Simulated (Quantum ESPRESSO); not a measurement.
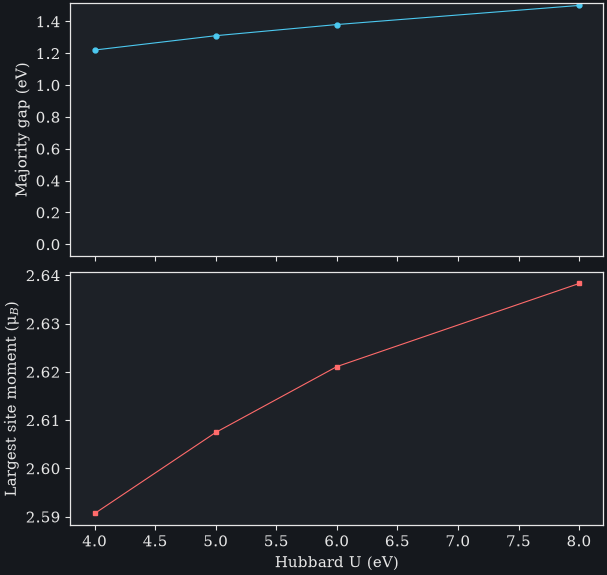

Band gap of the majority spin on the k mesh and largest site moment against U. The runs are half-metallic: the other spin has bands at the Fermi level.

System: CoO, space group P-6m2, 2 atoms in the cell; a = 2.856 Å, c = 2.788 Å (hexagonal axes). A Hubbard U on Co d is varied; the state is ferromagnetic throughout. Level of theory: LDA, SSSP 1.3 efficiency PBE, collinear spin, ferromagnetic start, no spin-orbit coupling, 11×11×10 k mesh, 748 eV cutoff, Fermi-Dirac smearing of 0.05 eV; code Quantum ESPRESSO.

What does U do to the gap and the moment?

The gap of the majority spin goes from 1.22 eV at U = 4 eV to 1.50 eV at U = 8 eV. It grows by about 0.07 eV for each eV of U. The largest site moment rises from 2.59 to 2.64 μB.

| U (eV) | gap (eV) | moment (μB) |
| --- | --- | --- |
| 4 | 1.22 | 2.59 |
| 5 | 1.31 | 2.61 |
| 6 | 1.38 | 2.62 |
| 8 | 1.50 | 2.64 |

The potentials were made for another functional. A cell with one magnetic atom can't hold antiferromagnetic order, which such compounds often take. Most measured crystals of this composition in the Crystallography Open Database have another space group (No. 225). The cell was built from a pattern and not relaxed, so its bond lengths can be off. The size of a U depends on the program's projectors, so values don't carry over to other programs.

Timing: 4 timed runs behind this (LDA+U single point; inputs of 2 atoms) took 51 to 57 s of wall time each, on one thread of Arm Neoverse V2. The hosts were shared with other jobs, which can slow a run. Quantum ESPRESSO was version 7.5.
